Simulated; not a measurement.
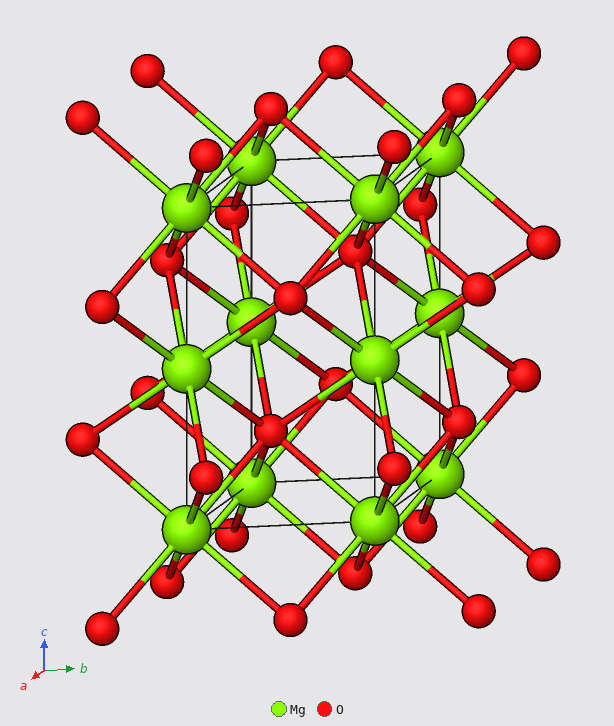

Ball-and-stick model, viewed slightly off an axis. One conventional unit cell is framed, with atoms on its boundary repeated. Atoms outside the box are added where they are bonded to one inside. Cell: a = 2.96 Å, b = 2.96 Å, c = 5.16 Å, α = 90.00°, β = 90.00°, γ = 120.00°.

The model was built from a random cell made by a generator, so it need not be a real form of the compound. Earlier steps of the study may have refined or changed the cell and positions. It was run through an electronic-structure code as a DFT input.

**Notes on the structure:**

The structure is one of MgO. Space group P6_3/mmc (No. 194), lattice primitive hexagonal. Among the common structure types it is nickel arsenide (NiAs) type. With Z = 2, the cell contains 2 Mg, 2 O. Each Mg has six O in an octahedral arrangement at about 2.1 Å. O bonds to six Mg in a distorted trigonal prismatic arrangement at about 2.1 Å. The bonds build a three-dimensional framework.

Computational set-up: unnamed code, DFT PBE, scalar-relativistic, plane waves, PAW, a cutoff energy of 420 eV, the zone sampled with 12×12×6 points, Gaussian smearing of 0.02 eV, no spin polarisation.

**How large a gap does the method give, if there is one?**

An insulator at this level, with a gap of 4.13 eV, direct.

**Predict the Bader charges.**

Mg +1.71 e; O -1.71 e.

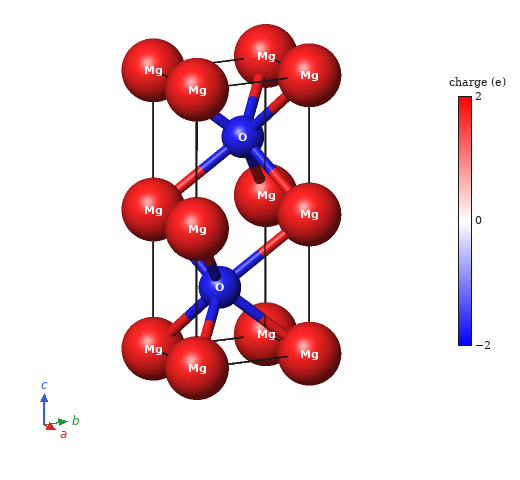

The atoms coloured by those charges. The run's cell of 4 atoms is drawn.

**Is this an equilibrium geometry for the method given?**

Yes. All forces vanish to within 0.01 eV/Å. The pressure is 0.0 GPa, close to zero.

Run time: the PBE single point behind this (4 atoms in its input) took 26 s on one thread of Arm Neoverse V1, with a peak memory of 0.34 GiB. The command was `dft run input.yaml --threads 1 --pin off --max-ram 2048MiB --backend cpu --events-out ev --progress --plain --runs-dir out`. The host was shared, so the time is rough. The program was a development build.
